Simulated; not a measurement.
**Ge: geometry relaxation**

The run: geometry relaxation of Ge (P4₃22, 4 atoms in the cell). Method and program: DFT PBE, scalar-relativistic, plane waves, PAW, no spin polarisation.

The structure was made by a generator, so it may or may not be a known phase.

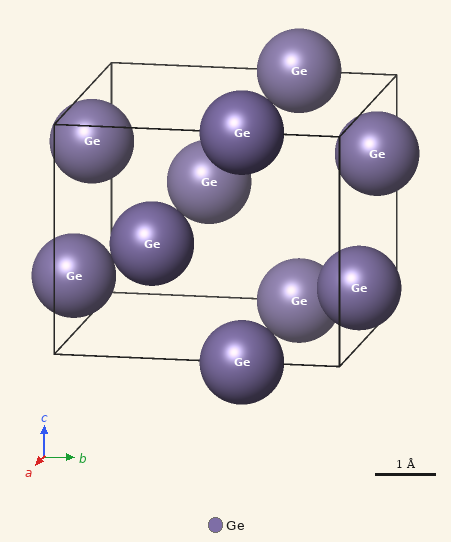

Figure 1. The input geometry (spheres-only view of the cell of the calculation, seen slightly off an axis).

### The input
```yaml
crystal:
  lattice:
    - [4.8848608147, 0.0, 0.0]
    - [0.0, 4.8848608147, 0.0]
    - [0.0, 0.0, 3.9516628985]
  atoms:
    - { symbol: Ge, position: [0.0, 0.3423300021, 0.5] }
    - { symbol: Ge, position: [0.0, 0.6576699979, 0.0] }
    - { symbol: Ge, position: [0.3423300021, 0.0, 0.75] }
    - { symbol: Ge, position: [0.6576699979, 0.0, 0.25] }
basis:
  ecutwfc: 420
kpoints:
  mp_grid: { grid: [10, 10, 12] }
hamiltonian:
  xc: pbe
scf:
  occupations: { method: gaussian, width: 0.1 }
output:
  forces: true
  stress: true
  eigenvalues: true
  write_density: true
  write_potential: true
  elf: true
  volumetric_format: npy
relax:
  adjacent_minimum: "off"
  f_tol: 0.01
  max_steps: 80
  cell: { stress_tol: 0.05 }
```

Launch command:
```bash
dft run input.yaml --threads 1 --pin off --max-ram 2560MiB --backend cpu --events-out ev --progress --plain --runs-dir out
```

### Output
```
Engine: dft, aarch64-unknown-linux-gnu
Pseudopotentials: kind: paw
Pseudopotential: Ge, paw, valence charge 14, recommended cutoff 420 eV (normal), Ge.paw
Functional definition: PBE
  parameter kappa = 0.804
  parameter beta = 0.06672455060314922
  exchange = pbe_x(kappa = kappa, mu = beta*pi^2/3)
  correlation = pbe_c(beta = beta)
Crystal: 4 atoms, lattice volume = 94.294 Å³
Basis set: ecut = 420 eV, 1873 PW (Γ), exchange–correlation on 72×72×54 points (8 copies of the dense FFT grid, shifted against one another)
Bands: 34, of which v1, the nominal top of the filled ones, is band 28 counted from 1 (27 counted from 0)
Symmetry: 8 space group operations
Space group: P4322 (ITA 95), of the structure as read, at distance tolerance 4.6e-5 Å
k-points: 147 of 1200 (time reversal used)
Non-local potential: Ge, projectors of the file, l = 0: 2, l = 1: 2, l = 2: 3, l = 3: 1
PAW form: soft (Blöchl's): semilocal exchange-correlation on the pseudo side does not see the compensation charge
PAW one-centre angular grid: Ge, 590 points (default); XC on 64 Gauss nodes
Initial density: superposition of atomic densities (neutral atoms: chi_scale 0, normalization atom), corrected by the library's trained network
Initial wavefunctions: pseudopotential atomic-orbital guess
Functional: x = pbe(κ = 0.804, μ = 0.2195149727645171), c = pbe(β = 0.06672455060314922)
SCF iter   1: F=—  HF=-17179.002570 eV  |F-HF|=—  |Δ(HF+E_count)|=         —  Δρ=2.23e-3  dr2=5.14e-3  ethr=1.77e-3  ⟨swp⟩=5.7  Hψ=19128  notcnv=0
preconditioner: auto → Kerker (q_TF=auto, 2.501 Å⁻¹)  [metal: Δε(μ)=0.020 eV  Ē_g=22.198 eV  σ=0.100 eV  W_gap=0.11  n_scr=26 (ndim 8)  ℏωp=28.6 eV  f_vac=0.068  D(μ)=0.34/eV (n_scr^D=0)]
SCF iter   2: F=—  HF=-17179.001414 eV  |F-HF|=—  |Δ(HF+E_count)|=   1.16e-3  Δρ=1.43e-3  dr2=2.67e-3  ethr=9.18e-6  ⟨swp⟩=2.0  Hψ=9137  notcnv=0
SCF iter   3: F=—  HF=-17179.001588 eV  |F-HF|=—  |Δ(HF+E_count)|=   1.74e-4  Δρ=8.26e-4  dr2=9.68e-4  ethr=4.76e-6  ⟨swp⟩=2.0  Hψ=8064  notcnv=0
SCF iter   4: F=—  HF=-17179.001378 eV  |F-HF|=—  |Δ(HF+E_count)|=   2.10e-4  Δρ=4.38e-4  dr2=2.13e-4  ethr=1.73e-6  ⟨swp⟩=2.2  Hψ=6459  notcnv=0
SCF iter   5: F=—  HF=-17179.001305 eV  |F-HF|=—  |Δ(HF+E_count)|=   7.35e-5  Δρ=1.43e-4  dr2=3.47e-5  ethr=3.80e-7  ⟨swp⟩=2.0  Hψ=8901  notcnv=0
SCF iter   6: F=—  HF=-17179.001313 eV  |F-HF|=—  |Δ(HF+E_count)|=   7.79e-6  Δρ=9.82e-5  dr2=6.76e-6  ethr=6.20e-8  ⟨swp⟩=3.0  Hψ=8950  notcnv=0
SCF iter   7: F=—  HF=-17179.001313 eV  |F-HF|=—  |Δ(HF+E_count)|=   6.51e-7  Δρ=3.31e-5  dr2=7.13e-7  ethr=1.21e-8  ⟨swp⟩=2.0  Hψ=8911  notcnv=0
SCF iter   8: F=-17179.001313 eV  HF=-17179.001313 eV  |F-HF|=8.65e-9  |Δ(HF+E_count)|=   5.53e-7  Δρ=4.61e-6  dr2=9.39e-9  ethr=1.79e-10  ⟨swp⟩=9.0  Hψ=34299  notcnv=0
SCF 1 converged in 8 iterations: F = -17179.001313 eV  dr2 = 9.39e-9
  greatest PAW one-centre occupation: 0.998 electrons in one spin orbital (limit 2), on the Ge atom at site 0 (counted from 0), in its partial waves of l = 2
relax step   1: F+E_penalty+E_count = -17179.00131281 eV  Δ(F+E_penalty+E_count) = +0.000e0 eV  max|allowed force component| = 5.322e-3 eV/Å  Δτ_max = 0.0000 Å  P = +0.158 GPa  Ω = 94.294 Å³  (8 SCF iters, dr2 threshold 1.00e-7 eV, accepted)
Crystal: 4 atoms, lattice volume = 94.555 Å³
Basis set: ecut = 420 eV, 1889 PW (Γ), exchange–correlation on 72×72×54 points (8 copies of the dense FFT grid, shifted against one another)
Initial density: handed on by an earlier stage of this run
Initial wavefunctions: those handed on with the density
iter 1 solved again at ethr=3.33e-8 eV; its pass at ethr=3.10e-3 eV (dr2=1.86e-5 eV) is discarded
SCF iter   1: F=—  HF=-17179.001415 eV  |F-HF|=—  |Δ(HF+E_count)|=         —  Δρ=1.12e-4  dr2=1.01e-5  ethr=3.33e-8  ⟨swp⟩=2.0  Hψ=22692  notcnv=0
preconditioner: auto → Kerker (q_TF=auto, 2.500 Å⁻¹)  [metal: Δε(μ)=0.025 eV  Ē_g=22.186 eV  σ=0.100 eV  W_gap=0.14  n_scr=26 (ndim 8)  ℏωp=28.6 eV  f_vac=0.073  D(μ)=0.35/eV (n_scr^D=0)]
SCF iter   2: F=—  HF=-17179.001416 eV  |F-HF|=—  |Δ(HF+E_count)|=   2.52e-7  Δρ=7.37e-5  dr2=5.19e-6  ethr=1.80e-8  ⟨swp⟩=1.0  Hψ=4998  notcnv=0
SCF iter   3: F=—  HF=-17179.001416 eV  |F-HF|=—  |Δ(HF+E_count)|=   2.49e-7  Δρ=1.25e-5  dr2=2.51e-7  ethr=9.26e-9  ⟨swp⟩=2.0  Hψ=5361  notcnv=0
SCF iter   4: F=-17179.001416 eV  HF=-17179.001416 eV  |F-HF|=2.45e-8  |Δ(HF+E_count)|=   1.53e-7  Δρ=4.09e-6  dr2=3.53e-8  ethr=1.20e-10  ⟨swp⟩=8.4  Hψ=28792  notcnv=0
SCF 2 converged in 4 iterations: F = -17179.001416 eV  dr2 = 3.53e-8
  greatest PAW one-centre occupation: 0.998 electrons in one spin orbital (limit 2), on the Ge atom at site 3 (counted from 0), in its partial waves of l = 2
relax step   2: F+E_penalty+E_count = -17179.00141608 eV  Δ(F+E_penalty+E_count) = -1.033e-4 eV  max|allowed force component| = 6.468e-5 eV/Å  Δτ_max = 0.0006 Å  P = +0.017 GPa  Ω = 94.555 Å³  energy of the carried Pulay correction = -3.962e-5 eV  (4 SCF iters, dr2 threshold 6.72e-8 eV, accepted)
Initial wavefunctions: pseudopotential atomic-orbital guess (no wavefunctions were taken with the density)
iter 1 solved again at ethr=2.11e-7 eV; its pass at ethr=3.10e-3 eV (dr2=1.18e-4 eV) is discarded
SCF iter   1: F=—  HF=-17178.999897 eV  |F-HF|=—  |Δ(HF+E_count)|=         —  Δρ=2.99e-4  dr2=1.80e-6  ethr=2.11e-7  ⟨swp⟩=2.1  Hψ=29440  notcnv=0
SCF iter   2: F=—  HF=-17179.001059 eV  |F-HF|=—  |Δ(HF+E_count)|=   1.16e-3  Δρ=1.51e-4  dr2=4.61e-7  ethr=3.22e-9  ⟨swp⟩=2.1  Hψ=6265  notcnv=0
SCF iter   3: F=—  HF=-17179.001455 eV  |F-HF|=—  |Δ(HF+E_count)|=   3.95e-4  Δρ=7.70e-6  dr2=2.54e-8  ethr=8.23e-10  ⟨swp⟩=2.0  Hψ=6095  notcnv=0
SCF iter   4: F=—  HF=-17179.001455 eV  |F-HF|=—  |Δ(HF+E_count)|=   8.92e-7  Δρ=2.42e-6  dr2=1.12e-8  ethr=4.54e-11  ⟨swp⟩=2.0  Hψ=9094  notcnv=0
SCF iter   5: F=—  HF=-17179.001455 eV  |F-HF|=—  |Δ(HF+E_count)|=   3.25e-9  Δρ=1.28e-6  dr2=5.99e-9  ethr=2.01e-11  ⟨swp⟩=2.0  Hψ=8531  notcnv=0
SCF iter   6: F=—  HF=-17179.001455 eV  |F-HF|=—  |Δ(HF+E_count)|=   3.43e-9  Δρ=2.64e-7  dr2=1.08e-10  ethr=1.07e-11  ⟨swp⟩=2.0  Hψ=6188  notcnv=0
SCF iter   7: F=—  HF=-17179.001455 eV  |F-HF|=—  |Δ(HF+E_count)|=  4.73e-11  Δρ=1.39e-7  dr2=4.68e-11  ethr=1.00e-12  ⟨swp⟩=6.0  Hψ=19735  notcnv=0
SCF iter   8: F=-17179.001455 eV  HF=-17179.001455 eV  |F-HF|=7.28e-12  |Δ(HF+E_count)|=  2.55e-11  Δρ=3.11e-8  dr2=2.05e-12  ethr=1.00e-12  ⟨swp⟩=5.0  Hψ=19137  notcnv=0
SCF 3 converged in 8 iterations: F = -17179.001455 eV  dr2 = 2.05e-12
relax step   3: F+E_penalty+E_count = -17179.00145546 eV  Δ(F+E_penalty+E_count) = -3.938e-5 eV  max|allowed force component| = 7.677e-5 eV/Å  Δτ_max = 0.0000 Å  P = +0.017 GPa  Ω = 94.555 Å³  stress off target by 4.54e-2 GPa  SCF on the basis re-selected at this cell (its energy is not comparable with the rows above)  (8 SCF iters)
```

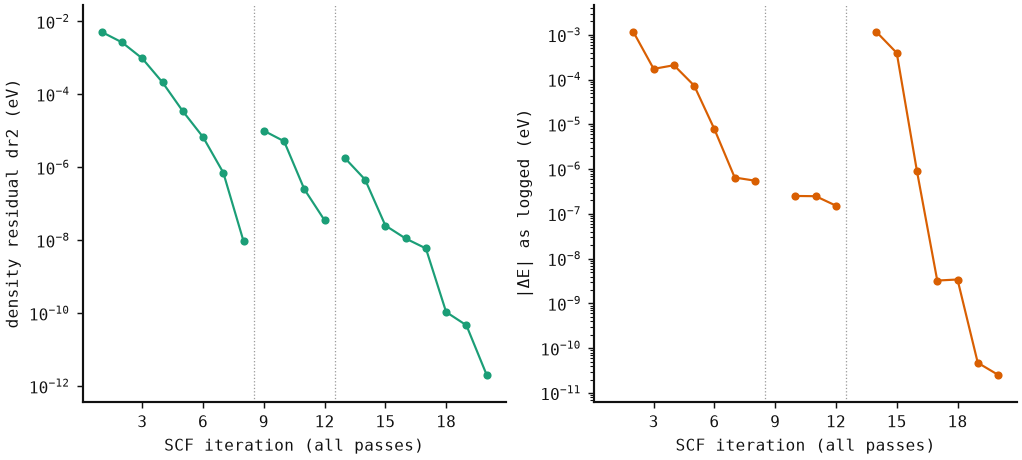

Figure 2. Convergence of the self-consistent field: density residual dr2 and size of the energy change against the SCF iteration. The dotted lines part the SCF passes of the relaxation: geometry steps, rejected trials and re-solves on a re-selected basis. The passes take 8, 4 and 8 iterations.

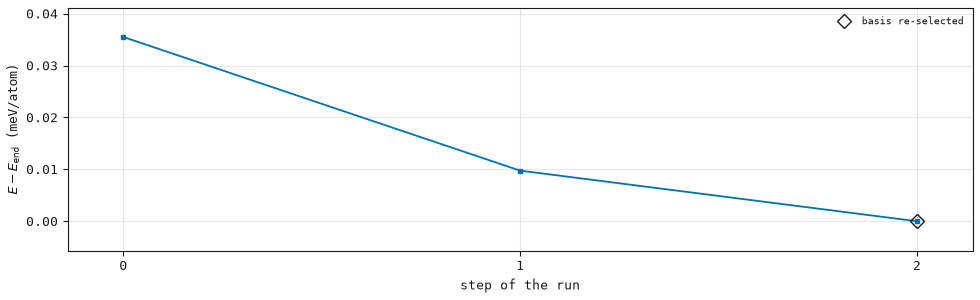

Figure 3. Progress of the relaxation, step by step (the first geometry is step 0 here and step 1 in the log). Over 1 geometry step the energy falls by next to nothing (0.0 meV per atom). Largest force component: 0.0053 eV/Å at the start, under 0.0001 eV/Å at the end. The pressure goes from 0.16 to 0.02 GPa. No atom moves by more than 0.005 Å relative to the cell. The volume changes by +0.3 %, with a = b 4.885 → 4.891 Å (+0.1 %), c stays at 3.952 Å. The space group stays P4_322 (No. 95). A last SCF at the same geometry on a re-selected plane-wave basis shifts the energy by next to nothing (0.0 meV per atom). (Atoms are counted from 1 in the order of the input.)

```
basis re-selected at this cell: Δ(F+E_penalty+E_count) = -3.938e-5 eV, ΔP = +0.000 GPa vs the last step (what re-selecting the basis moved, of the pressure what is left beyond the Pulay correction that the steps carried, after the strain that the cell walked since its last selection, with what the two solves' SCF thresholds leave and, on support functions, any second-order correction that the steps lacked; it is no measure of the basis error at this ecutwfc). This SCF's stress stands 4.54e-2 GPa from its target on what of the cell is left free (relax.cell.stress_tol is 5.00e-2 GPa) and its largest allowed force component is 7.68e-5 eV/Å (relax.f_tol is 1.00e-2 eV/Å): within both
SCF converged after 8 iterations
Free energy (F): -17179.001455 eV
Harris-Foulkes:  -17179.001455 eV  (|F-HF|=7.28e-12)
Internal energy: -17178.999721 eV  (E = F + TS)
E sigma→0 (E₀):  -17179.000588 eV
Entropy (-TS):   -0.001734 eV (-0.434 meV/atom)
Fermi energy:    7.994314 eV
--- Per-component energies (eV) ---
  E_band       = -625.654569
  E_kinetic    = 441.955851
  E_local      = -10008.045726  (includes V_loc(G=0)·N_el)
  E_nonlocal   = 1669.238838
  E_hartree    = 4385.187492
  E_xc         = -300.802048
  E_vxc        = -256.284936  (∫ρ·V_xc dr)
  E_paw        = -8074.681063  (= ΣΔE_a)
  E_vpaw       = -1242.894693  (= ΣTr[D̂ρ^β])
  E_aug_tail   = 0.001187  (compensation charges beyond the density's cutoff)
  E_ewald      = -5291.854252
  E_smearing   = -0.001734  (= −TS)
  E_closure    = 0.000000  (closes the sum)
  Σ components = -17179.001455   (vs F -17179.001455, Δ=0.00e0)
--- Forces (eV/Å), atoms counted from 1 ---
  atom   1  Ge     0.00000000    -0.00007677     0.00000000
  atom   2  Ge     0.00000000     0.00007677     0.00000000
  atom   3  Ge    -0.00007677     0.00000000     0.00000000
  atom   4  Ge     0.00007677     0.00000000     0.00000000
  max |Σ_I F_I| component: 2.64e-16 eV/Å
--- Stress (GPa, compression-positive) ---
        0.002343       0.000000       0.000000
        0.000000       0.002343       0.000000
        0.000000       0.000000       0.045365
  P = ⅓ Tr σ = 0.0167 GPa (0.167 kbar)
--- Band table (eV; the first three rows and the last of 147) ---
  k-point 0: bands = ["-16.8376", "-16.8376", "-16.8028", "-16.7783", "-16.7610", "-16.7505", "-16.7505", "-16.7327", "-16.7153", "-16.7153", "-16.6721", "-16.6346", "-16.6346", "-16.6228", "-16.6071", "-16.6009", "-16.6009", "-16.5831", "-16.5465", "-16.4884", "-4.4314", "-0.5349", "1.5381", "1.5381", "5.0416", "6.4632", "6.4632", "7.8588", "8.9466", "8.9466", "11.1747", "11.1747", "11.7835", "12.2131"]
  k-point 1: bands = ["-16.8413", "-16.8318", "-16.8017", "-16.7870", "-16.7617", "-16.7528", "-16.7370", "-16.7314", "-16.7178", "-16.7101", "-16.6718", "-16.6344", "-16.6312", "-16.6288", "-16.6097", "-16.6070", "-16.5941", "-16.5854", "-16.5477", "-16.4892", "-4.3698", "-0.4705", "1.1462", "1.8626", "5.0915", "5.6579", "6.9755", "7.7757", "8.4112", "9.5443", "11.2285", "11.2602", "11.6789", "12.3500"]
  k-point 2: bands = ["-16.8407", "-16.8278", "-16.8002", "-16.7986", "-16.7677", "-16.7416", "-16.7277", "-16.7237", "-16.7148", "-16.7054", "-16.6702", "-16.6434", "-16.6331", "-16.6236", "-16.6182", "-16.6090", "-16.5920", "-16.5894", "-16.5510", "-16.4921", "-4.1856", "-0.2778", "0.6224", "2.1691", "5.0850", "5.2332", "6.2927", "7.5002", "8.9062", "9.8328", "10.3232", "11.5845", "11.8635", "12.0540"]
  k-point 146: bands = ["-16.8245", "-16.8245", "-16.7919", "-16.7919", "-16.7469", "-16.7469", "-16.7322", "-16.7322", "-16.6760", "-16.6760", "-16.6750", "-16.6750", "-16.6438", "-16.6438", "-16.6250", "-16.6250", "-16.5627", "-16.5627", "-16.5537", "-16.5537", "-1.1061", "-1.1061", "0.0037", "0.0037", "2.9930", "2.9930", "5.8813", "5.8813", "11.7527", "11.7527", "12.1831", "12.1831", "13.5087", "13.5087"]
--- Relaxed structure (2 steps of the walk, 2 accepted, 1 SCFs on fresh bases) ---
  F+E_penalty+E_count = -17179.00145546 eV   max|allowed force component| = 7.677e-5 eV/Å   (the final SCF, on the basis selected at the relaxed cell)
  cell:  # Å, volume = 94.5554 Å³
    - [4.891416426433102, 0.0, 0.0]
    - [0.0, 4.891416426433102, 3.3071297674714545e-33]
    - [0.0, 2.6753396869188955e-33, 3.9520007331169134]
  atoms:
    - { symbol: Ge, position: [-1.9713253022394613e-35, 0.34220029625584075, 0.5] }
    - { symbol: Ge, position: [-9.856626511197307e-36, 0.6577997037441591, 8.552847072295026e-50] }
    - { symbol: Ge, position: [0.34220029625584075, 3.0801957847492334e-36, 0.7499999999999999] }
    - { symbol: Ge, position: [0.6577997037441591, -4.312274098648807e-36, 0.25] }
```

### Trajectory as extended XYZ (Å, eV, eV/Å), 3 frames, from step=1 to step=3
```
4
Lattice="4.8849 0.0000 0.0000 0.0000 4.8849 0.0000 0.0000 0.0000 3.9517" Properties=species:S:1:pos:R:3:forces:R:3 step=1 energy=-17179.00131 pressure_GPa=0.16
Ge    0.0000    1.6722    1.9758    0.0000  -0.0053   0.0000
Ge    0.0000    3.2126    0.0000    0.0000   0.0053   0.0000
Ge    1.6722    0.0000    2.9637   -0.0053   0.0000   0.0000
Ge    3.2126    0.0000    0.9879    0.0053   0.0000   0.0000
4
Lattice="4.8914 0.0000 0.0000 0.0000 4.8914 0.0000 0.0000 0.0000 3.9520" Properties=species:S:1:pos:R:3:forces:R:3 step=2 energy=-17179.00142 pressure_GPa=0.02
Ge    0.0000    1.6738    1.9760    0.0000  -0.0001   0.0000
Ge    0.0000    3.2176    0.0000    0.0000   0.0001   0.0000
Ge    1.6738    0.0000    2.9640   -0.0001   0.0000   0.0000
Ge    3.2176    0.0000    0.9880    0.0001   0.0000   0.0000
4
Lattice="4.8914 0.0000 0.0000 0.0000 4.8914 0.0000 0.0000 0.0000 3.9520" Properties=species:S:1:pos:R:3:forces:R:3 step=3 energy=-17179.00146 pressure_GPa=0.02
Ge    0.0000    1.6738    1.9760    0.0000  -0.0001   0.0000
Ge    0.0000    3.2176    0.0000    0.0000   0.0001   0.0000
Ge    1.6738    0.0000    2.9640   -0.0001   0.0000   0.0000
Ge    3.2176    0.0000    0.9880    0.0001   0.0000   0.0000
```

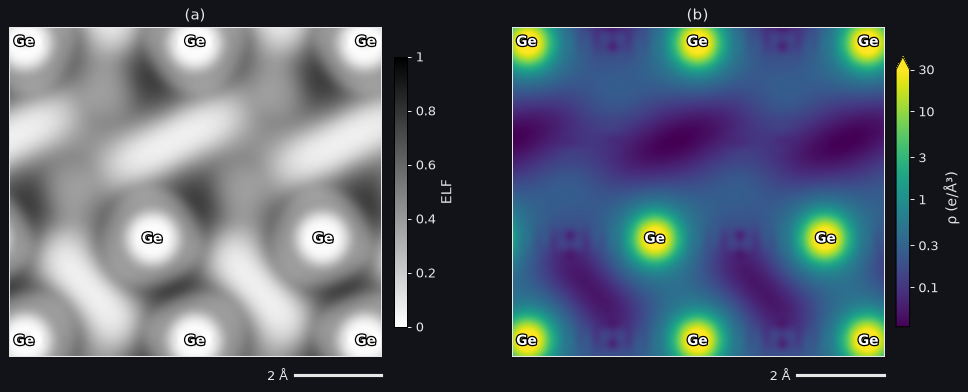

Figure 4. (a) ELF; (b) valence pseudo-density on the (11̄0) plane of the conventional cell. The section cuts through Ge sites. Ge–Ge (2.57 Å): ρ at the midpoint is about 0.42 e/Å³; the ELF peaks at about 0.75 between the atoms, as expected for localised, shared-pair bonding. Away from the nuclei the density in this plane falls to 0.04 e/Å³ at its lowest. In a PAW calculation such maps are meaningful between the atoms, not at the nuclei.

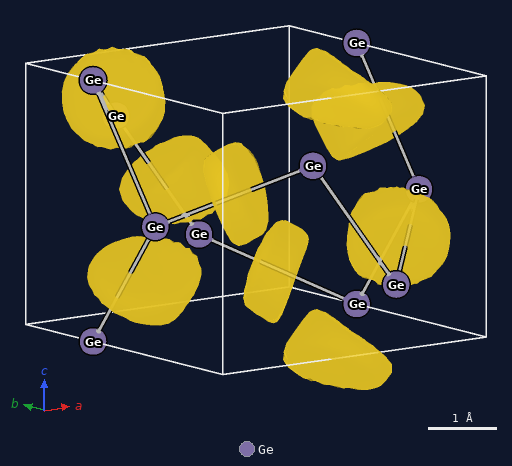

Figure 5. Isosurface of the electron localisation function at 0.55 (yellow), seen at an oblique angle. Core shells and regions of very low density are left out. Sticks mark near contacts. The outline is the cell set on symmetry axes. Along the contacts the grid gives the following. Ge–Ge (2.51 Å): the ELF peaks at about 0.75 between the atoms (a covalent bond).

### Results in brief

```csv
quantity,value
outcome,converged
space group (tolerance 0.01 Å),P4₃22 (95)
electrons treated,56
free energy,−17179.0015 eV
Fermi energy,7.994 eV
gap on the k-point mesh,none (metallic)
pressure,0.02 GPa
final volume,94.56 Å³
largest force (length of the vector) at the end,under 0.001 eV/Å
final cell,"a = 4.891 Å, b = 4.891 Å, c = 3.952 Å, α = 90.00°, β = 90.00°, γ = 90.00°"
hardware,"1 thread of Arm Neoverse V1, 24 GiB of memory available, shared host"
wall time,2.8 min
peak memory,0.59 GiB
```
